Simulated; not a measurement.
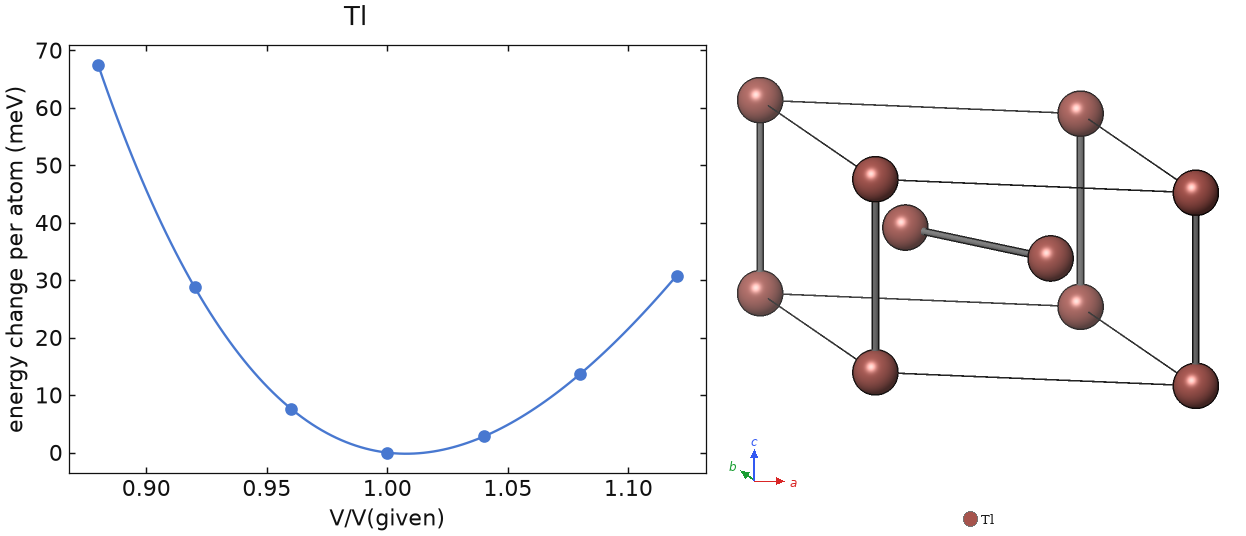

Plotted: energy change per atom against V/V(given) for Tl, space group P6/mmm (No. 191). The conventional cell is drawn beside the plot.

The given structure:
```xyz
3
Lattice="5.4495 0.0000 0.0000 -2.7247 4.7194 0.0000 0.0000 0.0000 3.3566" Properties=species:S:1:pos:R:3 pbc="T T T"
Tl    0.0000    0.0000    3.3566
Tl    0.0000    3.1463    1.6783
Tl    2.7247    1.5731    1.6783
```

Method: plane-wave DFT, scalar-relativistic PAW made under PBE with cores redone for the functional, no dispersion; the given relaxed cell is scaled uniformly, energy at zero smearing counts from the unscaled cell, pressure at the given Fermi-Dirac smearing is positive in compression. Level: PBEsol, no spin polarisation.

wave cutoff 420 eV; smearing width 0.1 eV; k mesh 8×8×11.

V(given) is 28.77 Å³/atom.

This calculation gives: equilibrium volume 29.00 Å³/atom and bulk modulus 34.7 GPa.

Now the level changes from PBEsol to BLYP, each curve being scaled from that level's own relaxed cell. The second calculation uses k mesh 7×7×10. What happens?

The equilibrium volume rises from 29.00 to 35.83 Å³/atom (+24 %) and the bulk modulus falls from 34.7 to 17.2 GPa (−50 %).

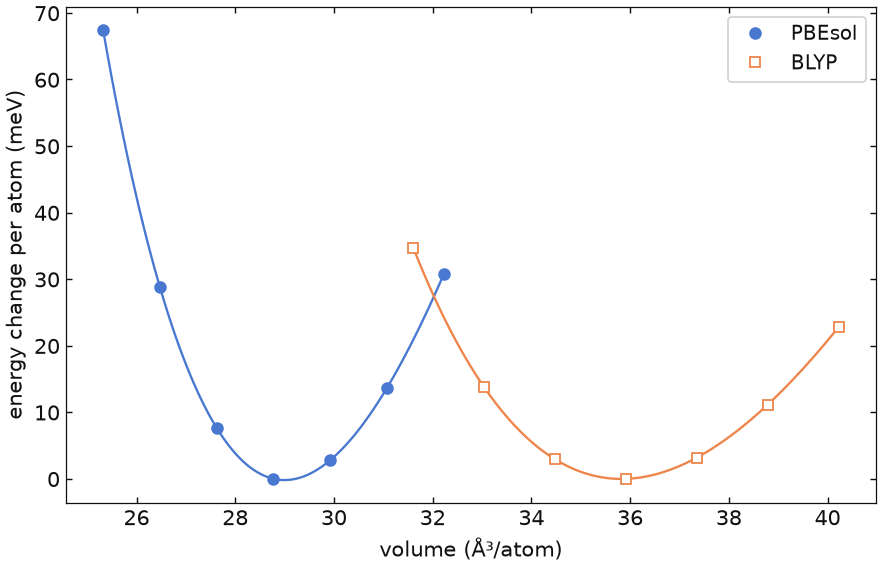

The two results together.

V0 and the bulk modulus come from third-order Birch–Murnaghan fits.

Wall time of the runs with 3 atoms in the input: PBEsol equation of state (7 runs), 2.1 to 3.5 s each on 2 threads of Arm Neoverse V2; BLYP equation of state (7 runs), 2.8 to 4.3 s each on 2 threads of Arm Neoverse V1. The times give a sense of scale, and aren't a controlled comparison. The hosts were shared with other jobs. The program was a development build.
